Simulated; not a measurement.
**Run report: Al₇Cu, single-point calculation**

- system: Al₇Cu (Fm-3m, 8 atoms in the cell)
- method: DFT PBE, scalar-relativistic, plane waves, PAW, no spin polarisation

The structure was made by a generator, so it may or may not be a known phase.

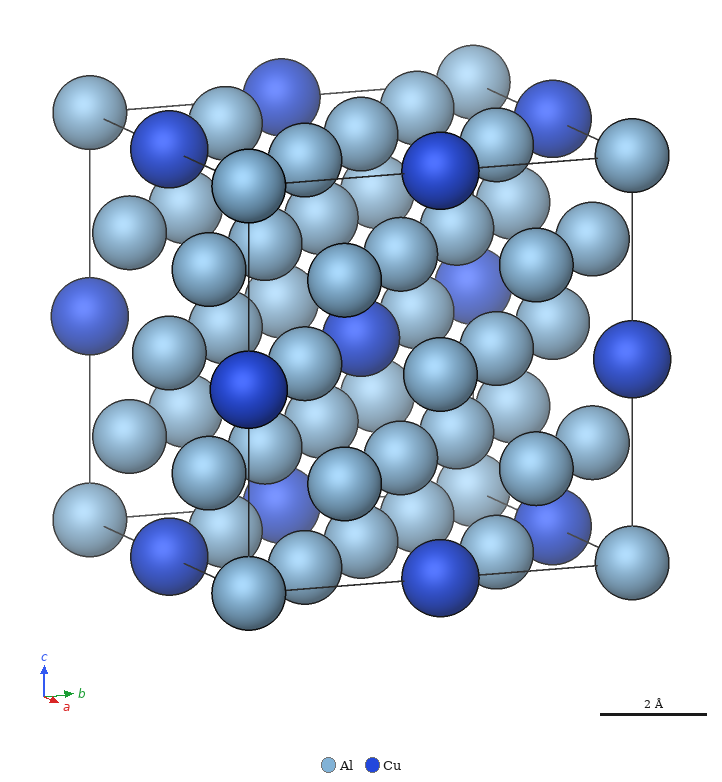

Figure 1. The structure as given in the input (spheres-only view of the cell 4 times as large as that of the calculation, set on its symmetry axes, seen slightly off an axis).

The input
```yaml
crystal:
  lattice:
    - [0.0, 3.9395611794, 3.9395611794]
    - [3.9395611794, 0.0, 3.9395611794]
    - [3.9395611794, 3.9395611794, 0.0]
  atoms:
    - { symbol: Al, position: [0.5, 0.0, 0.0] }
    - { symbol: Al, position: [0.0, 0.5, 0.5] }
    - { symbol: Al, position: [0.0, 0.5, 0.0] }
    - { symbol: Al, position: [0.5, 0.0, 0.5] }
    - { symbol: Al, position: [0.0, 0.0, 0.5] }
    - { symbol: Al, position: [0.5, 0.5, 0.0] }
    - { symbol: Al, position: [0.0, 0.0, 0.0] }
    - { symbol: Cu, position: [0.5, 0.5, 0.5] }
basis:
  ecutwfc: 420
kpoints:
  mp_grid: { grid: [8, 8, 8] }
hamiltonian:
  xc: pbe
scf:
  occupations: { method: gaussian, width: 0.1 }
output:
  forces: true
  stress: true
  eigenvalues: true
  write_density: true
  write_potential: true
  elf: true
  volumetric_format: npy
```

Run on 1 thread of Intel Xeon @ 3.00GHz (Skylake/Cascade Lake), 64 GiB of memory available, shared host.

Launch command:
```bash
dft run input.yaml --threads 1 --pin off --max-ram 2048MiB --backend cpu --events-out ev --progress --plain --runs-dir out
```

What the program printed
```
Engine: dft, x86_64-unknown-linux-gnu
Pseudopotentials: kind: paw
Pseudopotential: Al, paw, valence charge 3, recommended cutoff 420 eV (normal), Al.paw
Pseudopotential: Cu, paw, valence charge 19, recommended cutoff 420 eV (normal), Cu.paw
Functional definition: PBE
  parameter kappa = 0.804
  parameter beta = 0.06672455060314922
  exchange = pbe_x(kappa = kappa, mu = beta*pi^2/3)
  correlation = pbe_c(beta = beta)
Crystal: 8 atoms, lattice volume = 122.285 Å³
Basis set: ecut = 420 eV, 2421 PW (Γ), exchange–correlation on 80×80×80 points (8 copies of the dense FFT grid, shifted against one another)
Bands: 28, of which v1, the nominal top of the filled ones, is band 20 counted from 1 (19 counted from 0)
Symmetry: 48 space group operations
Space group: Fm-3m (ITA 225), of the structure as read, at distance tolerance 5.0e-5 Å
k-points: 29 of 512
Non-local potential: Al, projectors of the file, l = 0: 2, l = 1: 2, l = 2: 1
Non-local potential: Cu, projectors of the file, l = 0: 3, l = 1: 2, l = 2: 3, l = 3: 1
PAW form: soft (Blöchl's): semilocal exchange-correlation on the pseudo side does not see the compensation charge
PAW one-centre angular grid: Al, 110 points (default); XC on 64 Gauss nodes
PAW one-centre angular grid: Cu, 590 points (default); XC on 64 Gauss nodes
Initial density: superposition of atomic densities (neutral atoms: chi_scale 0, normalization atom), corrected by the library's trained network
Initial wavefunctions: pseudopotential atomic-orbital guess
Functional: x = pbe(κ = 0.804, μ = 0.2195149727645171), c = pbe(β = 0.06672455060314922)
SCF iter   1: F=—  HF=-10387.796168 eV  |F-HF|=—  |Δ(HF+E_count)|=         —  Δρ=2.23e-3  dr2=9.11e-3  ethr=1.77e-3  ⟨swp⟩=8.1  Hψ=4244  notcnv=0  defer=1
preconditioner: auto → Kerker (q_TF=auto, 2.265 Å⁻¹)  [metal: Δε(μ)=0.036 eV  Ē_g=6.806 eV  σ=0.100 eV  W_gap=0.20  n_scr=26 (ndim 8)  ℏωp=19.0 eV  f_vac=0.000  D(μ)=2.34/eV (n_scr^D=14)]
SCF iter   2: F=—  HF=-10387.796649 eV  |F-HF|=—  |Δ(HF+E_count)|=   4.80e-4  Δρ=1.13e-3  dr2=2.78e-3  ethr=2.28e-5  ⟨swp⟩=1.3  Hψ=1082  notcnv=0  defer=1
SCF iter   3: F=—  HF=-10387.796255 eV  |F-HF|=—  |Δ(HF+E_count)|=   3.93e-4  Δρ=9.68e-4  dr2=1.38e-3  ethr=6.94e-6  ⟨swp⟩=2.4  Hψ=1278  notcnv=0  defer=1
SCF iter   4: F=—  HF=-10387.796017 eV  |F-HF|=—  |Δ(HF+E_count)|=   2.39e-4  Δρ=1.16e-4  dr2=2.47e-5  ethr=3.46e-6  ⟨swp⟩=2.3  Hψ=1079  notcnv=0  defer=1
SCF iter   5: F=—  HF=-10387.796061 eV  |F-HF|=—  |Δ(HF+E_count)|=   4.46e-5  Δρ=3.57e-5  dr2=1.22e-6  ethr=6.17e-8  ⟨swp⟩=2.0  Hψ=1160  notcnv=0  defer=1
SCF iter   6: F=-10387.796061 eV  HF=-10387.796061 eV  |F-HF|=1.17e-8  |Δ(HF+E_count)|=   2.29e-7  Δρ=6.69e-6  dr2=4.01e-8  ethr=2.50e-10  ⟨swp⟩=9.7  Hψ=5241  notcnv=0
SCF 1 converged in 6 iterations: F = -10387.796061 eV  dr2 = 4.01e-8
  greatest PAW one-centre occupation: 1.000 electrons in one spin orbital (limit 2), on the Cu atom at site 7 (counted from 0), in its partial waves of l = 0
SCF converged after 6 iterations
Free energy (F): -10387.796061 eV
Harris-Foulkes:  -10387.796061 eV  (|F-HF|=1.17e-8)
Internal energy: -10387.784152 eV  (E = F + TS)
E sigma→0 (E₀):  -10387.790107 eV
Entropy (-TS):   -0.011909 eV (-1.489 meV/atom)
Fermi energy:    9.246176 eV
--- Per-component energies (eV) ---
  E_band       = -416.126719
  E_kinetic    = 463.922930
  E_local      = -6513.431880  (includes V_loc(G=0)·N_el)
  E_nonlocal   = 460.561716
  E_hartree    = 2984.716377
  E_xc         = -369.812593
  E_vxc        = -321.053229  (∫ρ·V_xc dr)
  E_paw        = -4933.511043  (= ΣΔE_a)
  E_vpaw       = -475.544691  (= ΣTr[D̂ρ^β])
  E_aug_tail   = 0.000254  (compensation charges beyond the density's cutoff)
  E_ewald      = -2480.229915
  E_smearing   = -0.011909  (= −TS)
  E_closure    = -0.000000  (closes the sum)
  Σ components = -10387.796061   (vs F -10387.796061, Δ=0.00e0)
--- Forces (eV/Å), atoms counted from 1 ---
  atom   1  Al    -0.00000000    -0.00000000     0.00000000
  atom   2  Al    -0.00000000     0.00000000     0.00000000
  atom   3  Al     0.00000000    -0.00000000     0.00000000
  atom   4  Al     0.00000000    -0.00000000    -0.00000000
  atom   5  Al    -0.00000000     0.00000000     0.00000000
  atom   6  Al     0.00000000    -0.00000000     0.00000000
  atom   7  Al    -0.00000000     0.00000000     0.00000000
  atom   8  Cu     0.00000000     0.00000000    -0.00000000
  max |Σ_I F_I| component: 2.02e-28 eV/Å
--- Stress (GPa, compression-positive) ---
        2.811774      -0.000000       0.000000
        0.000000       2.811774      -0.000000
        0.000000       0.000000       2.811774
  P = ⅓ Tr σ = 2.8118 GPa (28.118 kbar)
--- Band table (eV; the first three rows and the last of 29) ---
  k-point 0: bands = ["-104.0356", "-61.3984", "-61.3984", "-61.3984", "-2.0725", "4.3234", "4.3234", "4.3234", "4.4063", "4.7983", "4.7983", "4.7983", "5.4124", "5.4124", "5.6566", "6.6592", "6.6592", "6.6592", "6.6682", "6.6682", "6.6682", "8.4338", "8.7708", "8.7708", "15.3734", "15.3734", "15.3734", "15.4238"]
  k-point 1: bands = ["-104.0356", "-61.3984", "-61.3984", "-61.3984", "-1.9610", "3.1537", "4.1406", "4.1406", "4.3423", "4.9635", "4.9635", "5.2831", "5.4204", "5.4204", "5.9584", "6.3784", "6.3784", "6.4164", "6.8361", "6.8361", "7.2966", "9.1171", "9.2878", "9.2878", "13.8487", "13.8487", "13.9547", "15.5166"]
  k-point 2: bands = ["-104.0356", "-61.3984", "-61.3984", "-61.3984", "-1.6281", "1.8484", "3.9339", "3.9339", "4.0809", "4.9348", "4.9348", "5.2505", "5.4624", "5.4624", "5.9325", "6.1949", "6.1949", "6.8739", "7.2332", "7.2332", "8.9304", "10.4317", "10.4317", "10.4898", "12.2207", "12.2207", "12.2428", "15.7945"]
  k-point 28: bands = ["-104.0356", "-61.3984", "-61.3984", "-61.3984", "0.6641", "0.7479", "0.7479", "1.3622", "4.8303", "4.8303", "5.0804", "5.4626", "5.4791", "6.1147", "6.3301", "6.3301", "6.3935", "8.9096", "9.6418", "9.6418", "9.9023", "10.8636", "10.8636", "11.2211", "11.6440", "13.3404", "13.9090", "13.9979"]
```

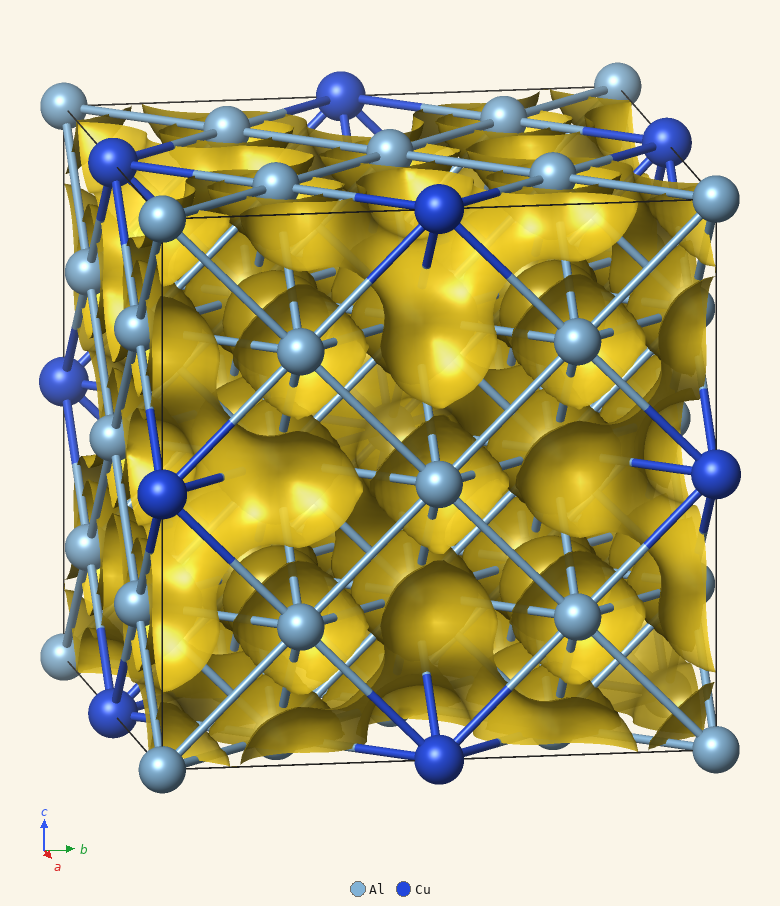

Figure 2. Isosurface of the electron localisation function at 0.45 (yellow), seen slightly off an axis. Only the valence region is drawn (cores and ρ < 0.01 e/Å³ removed). Sticks mark near contacts. The outline is the cell set on symmetry axes. Values along some short contacts: Al–Al (2.79 Å): the ELF peaks at about 0.65 between the atoms. Al–Cu (2.79 Å): the ELF is about 0.40 at the midpoint, which marks metallic bonding. In a PAW calculation such maps are meaningful between the atoms, not at the nuclei.

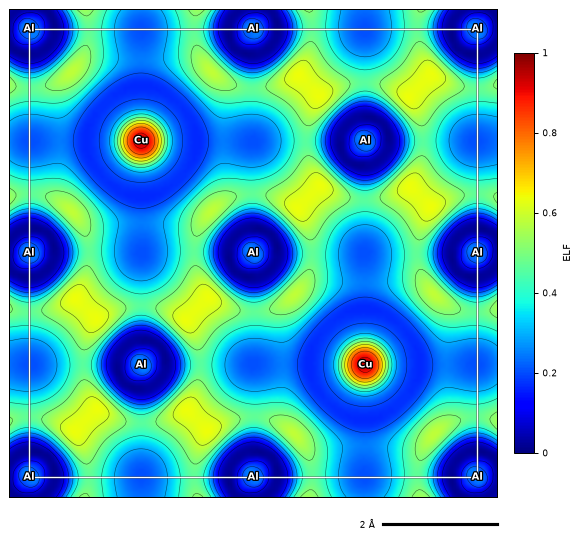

Figure 3. Electron localisation function on the (100) plane of the conventional cell. Atoms in the plane: Al and Cu. Al–Al (2.79 Å): the ELF peaks at about 0.65 between the atoms. The strong features right at Cu lie inside the PAW spheres (semicore, d or f shells) and say nothing about bonding.

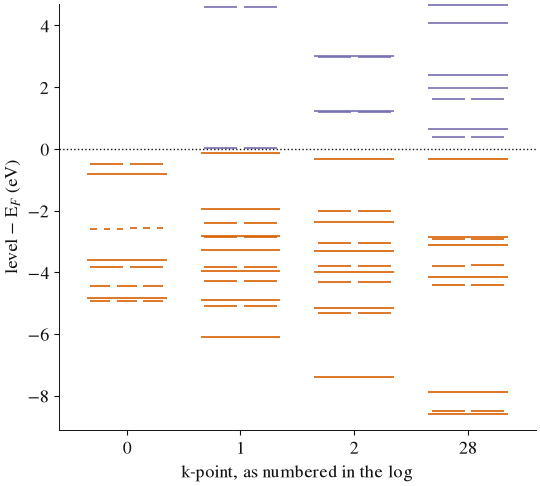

Figure 4. Kohn–Sham levels near the Fermi level (dotted) at the few k-points that the log prints; levels within 0.02 eV of each other stand side by side. The system is metallic on the full mesh.

Summary

```csv
quantity,value
outcome,converged
space group (tolerance 0.01 Å),Fm-3m (225)
electrons treated,40
free energy,−10387.7961 eV
Fermi energy,9.246 eV
gap on the k-point mesh,none (metallic)
pressure,2.81 GPa
largest force (length of the vector),under 0.001 eV/Å
wall time,5.9 s
peak memory,0.46 GiB
```
